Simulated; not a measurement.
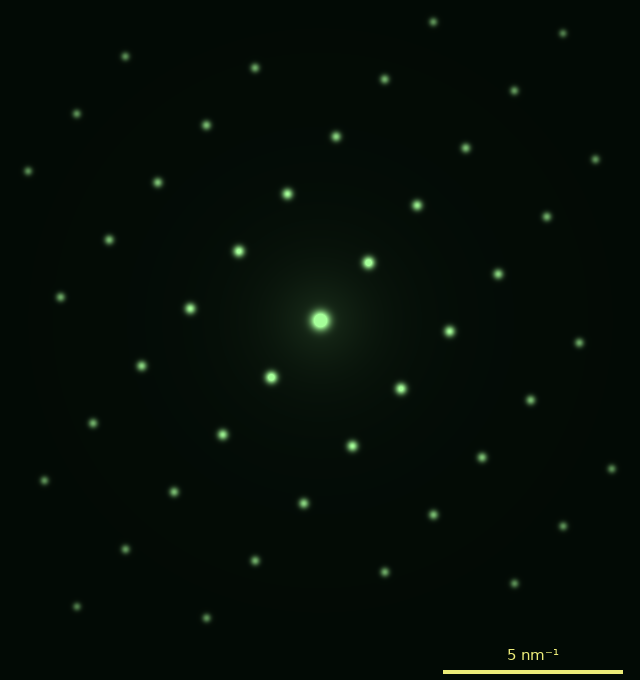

Computed electron diffraction pattern, 200 kV, single scattering only, B = 0.5 Å².

Phase: Rb, space group Pm-3m (No. 221), a = 4.759 Å. Structure: coordinates from a relaxation with DFT, revPBE, plane waves (420 eV) with PAW, scalar-relativistic; the starting structure was generated, so it need not be a known form of this composition.

Measure the pattern against the scale bar and name the zone.

Answer. The spots form a rectangular net whose two shortest vectors correspond to d = 4.76 Å and 3.37 Å, 90.0° apart. They index as 0 0 1 and 1 -1 0, so the zone axis is [110] (or an equivalent direction of <110>).

List the strongest reflections.

Answer. Strongest reflections with d > 1.20 Å, one of each family (|F|² from tabulated Gaussian fits of the electron scattering factors, times a small damping for the curvature of the Ewald sphere):

```json
{"hkl": "0 0 1", "d (Å)": "4.759", "I (strongest = 100)": "100"}
{"hkl": "1 -1 0", "d (Å)": "3.365", "I (strongest = 100)": "63"}
{"hkl": "1 -1 1", "d (Å)": "2.748", "I (strongest = 100)": "47"}
{"hkl": "0 0 2", "d (Å)": "2.380", "I (strongest = 100)": "37"}
{"hkl": "1 -1 2", "d (Å)": "1.943", "I (strongest = 100)": "25"}
{"hkl": "2 -2 0", "d (Å)": "1.683", "I (strongest = 100)": "18"}
```

The revPBE relaxation behind this took 2.7 s on 2 threads (processor not recorded). The program was a development build.
